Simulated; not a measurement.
System: Zn, space group P6/mmm (No. 191).

Structure:
```
CELL_PARAMETERS angstrom
4.77461 0.00000 0.00000
-2.38731 4.13493 0.00000
0.00000 0.00000 2.68524
ATOMIC_POSITIONS crystal
Zn 0.00000 0.00000 0.00000
Zn 0.33333 0.66667 0.50000
Zn 0.66667 0.33333 0.50000
```

One of the inputs:
```
crystal:
  lattice:
    - [4.7100817504, 0.0, 0.0]
    - [-2.3550408752, 4.0790504498, 0.0]
    - [0.0, 0.0, 2.6489514551]
  atoms:
    - { symbol: Zn, position: [0.0, 1.0, 1.0] }
    - { symbol: Zn, position: [0.3333333333, 0.6666666667, 0.5] }
    - { symbol: Zn, position: [0.6666666667, 0.3333333333, 0.5] }
hamiltonian:
  xc: blyp
  pseudopotentials:
    kind: paw
    paw:
      Zn: "pseudopotentials/Zn.paw"
basis:
  ecutwfc: 420
  fft_grid_basis: typed
kpoints:
  mp_grid: { grid: [9, 9, 13], shift: [0, 0, 0] }
magnetization:
  spin_polarized: false
scf:
  occupations: { method: fermi_dirac, width: 0.1 }
  lower_state_search: "off"
output:
  stress: true
  write_density: true
  write_potential: true
  elf: true
  volumetric_format: npy
```

Calculation: plane-wave DFT, scalar-relativistic PAW made under PBE with cores redone for the functional, no dispersion; the given relaxed cell is scaled uniformly, energy at zero smearing counts from the unscaled cell, pressure at the given Fermi-Dirac smearing is positive in compression. Level: BLYP, no spin polarisation.

- wave cutoff: 420 eV
- smearing width: 0.1 eV
- k mesh: 9×9×13

V(given) is 17.67 Å³/atom.

Predict the energy change per atom and pressure against V/V(given). The V/V(given) takes the values 0.88, 0.92, 0.96, 1.00, 1.04, 1.08, 1.12.

A third-order Birch–Murnaghan fit gives V0 = 17.70 Å³/atom, B0 = 34.1 GPa. The energy change per atom is 38.36 meV at V/V(given) 0.88 and 19.82 meV at 1.12; the lowest computed point is at V/V(given) 1.00 (0.00 meV). The pressure falls from 6.70 GPa at V/V(given) 0.88 to −2.55 GPa at 1.12, and changes sign near 1.00.

```tsv
V/V(given)	energy change per atom (meV)	pressure (GPa)
0.88	38.36	6.70
0.92	15.56	3.85
0.96	3.64	1.70
1.00	0.00	0.08
1.04	2.57	-1.11
1.08	9.64	-1.97
1.12	19.82	-2.55
```

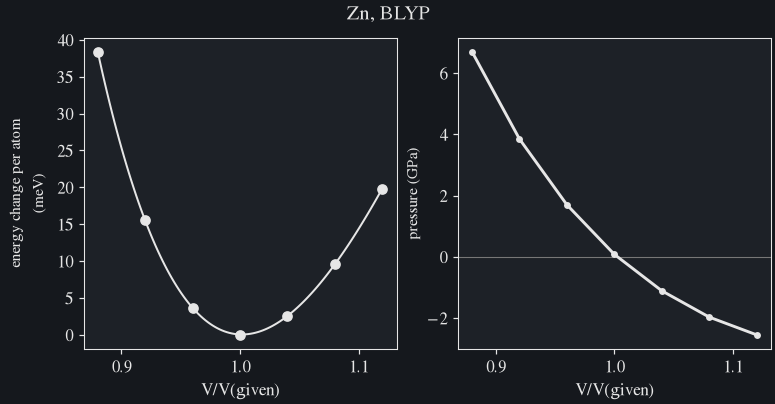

Timing: 7 timed runs behind this (BLYP equation of state; inputs of 3 atoms) took 3 to 4.5 s of wall time each (median 3.3 s), on 2 threads of Arm Neoverse V2. The hosts were shared, and the program was a development build.
